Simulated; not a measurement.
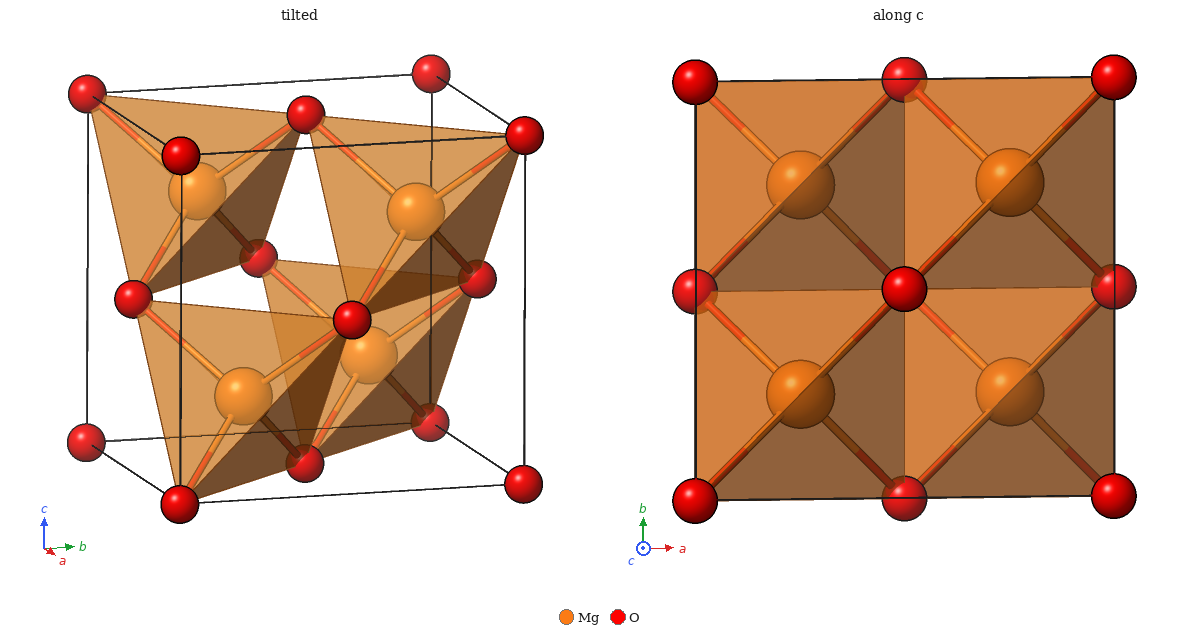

Polyhedral model, viewed slightly off an axis and along the c axis. One drawn cell (a repeat of the simulation cell) is framed, with atoms on its boundary repeated.

MgO, a = 4.591 Å, b = 4.591 Å, c = 4.591 Å, α = 89.32°, β = 89.32°, γ = 89.32°. Strictly the space group is R3m (No. 160, within 0.01 Å). It is a distorted form of a face-centred cubic structure, space group F-43m (No. 216) within 0.25 Å: zinc blende (sphalerite type). The structure was taken from a structure type filled with these elements by a generator (whether the compound takes this form wasn't checked). The cell was then strained or its atoms displaced on purpose. It went into a calculation with the program.

This one geometry was computed with an electronic-structure code (DFT, plane waves, PAW) at three levels of theory: PBE, HSE06 and r2SCAN. It was relaxed with r2SCAN and then strained.

Which level gives the highest pressure at this volume, and what does that say about its equilibrium volume?

Answer. Highest: PBE (1.6 GPa), which points to the largest equilibrium volume. Lowest, with the smallest volume: HSE06 (-2.2 GPa) and r2SCAN (-2.1 GPa). Levels within 0.5 GPa of each other can't be told apart.

How does the band gap change with the level of theory?

Answer. PBE: a gap of 3.52 eV, direct; r2SCAN: a gap of 4.19 eV, direct; HSE06: a gap of 5.12 eV, direct.

Collect the results in a table.

Answer.
| level | cutoff (eV) | k-mesh of the run's cell | gap (eV) | pressure (GPa) |
| --- | --- | --- | --- | --- |
| PBE | 420 | 10×10×10 | 3.52 | 1.6 |
| HSE06 | 420 | 6×6×6 | 5.12 | -2.2 |
| r2SCAN | 500 | 10×10×10 | 4.19 | -2.1 |

Gaps are taken on the k-mesh or band path of each run.

Wall times with 2 atoms in the input: PBE single point, 1.3 s; r2SCAN single point, 2.4 s; HSE06 single point, 12 s. They ran on 4 threads (processor not recorded). This isn't a like-for-like benchmark. The program was a development build.
